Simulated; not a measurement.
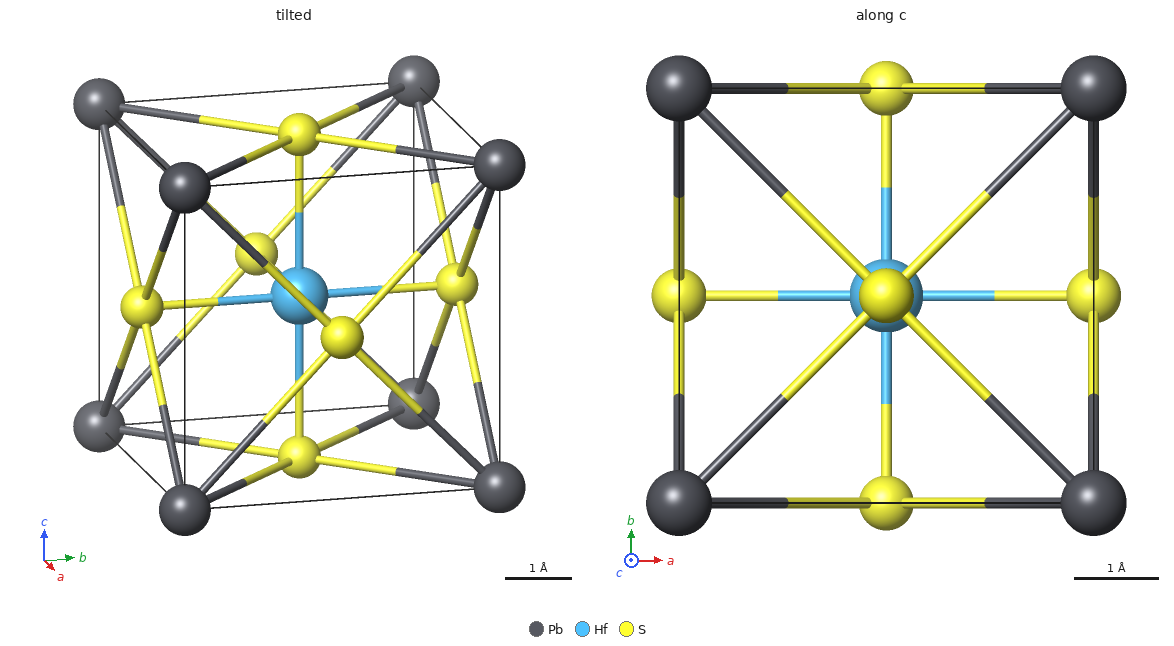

The figure gives a ball-and-stick picture of the atoms, viewed slightly off an axis and along the c axis. One conventional unit cell is framed, with atoms on its boundary repeated.

HfPbS₃, space group P4/mmm (No. 123), a = 4.949 Å, b = 4.949 Å, c = 5.072 Å, α = 90.00°, β = 90.00°, γ = 90.00°. Origin of the cell: a structure type filled with these elements by a generator (whether the compound takes this form wasn't checked). The cell was then strained or its atoms displaced on purpose. It was the input of a calculation with the program.

This one geometry was computed with an electronic-structure code (DFT, plane waves, PAW) at three levels of theory: PBE, r2SCAN and HSE06. It was relaxed with r2SCAN and then strained.

> How does the band gap change with the level of theory?

PBE: a gap of 0.61 eV, indirect; r2SCAN: a gap of 0.90 eV, indirect; HSE06: a gap of 1.27 eV, indirect.

> Collect the results in a table.

| level | cutoff (eV) | k-mesh of the run's cell | gap (eV) | pressure (GPa) |
| --- | --- | --- | --- | --- |
| PBE | 420 | 6×6×6 | 0.61 | -0.8 |
| r2SCAN | 500 | 6×6×6 | 0.90 | -1.9 |
| HSE06 | 420 | 4×4×4 | 1.27 | -1.9 |

Gaps are taken on the k-mesh, the band path or extra points of each run.

Wall-clock times with 5 atoms in the input: PBE single point, 10 s; r2SCAN single point, 20 s; HSE06 single point, 3.4 min. They ran on 2 threads (processor not recorded). The times give a sense of scale, and aren't a controlled comparison. The program was a development build.
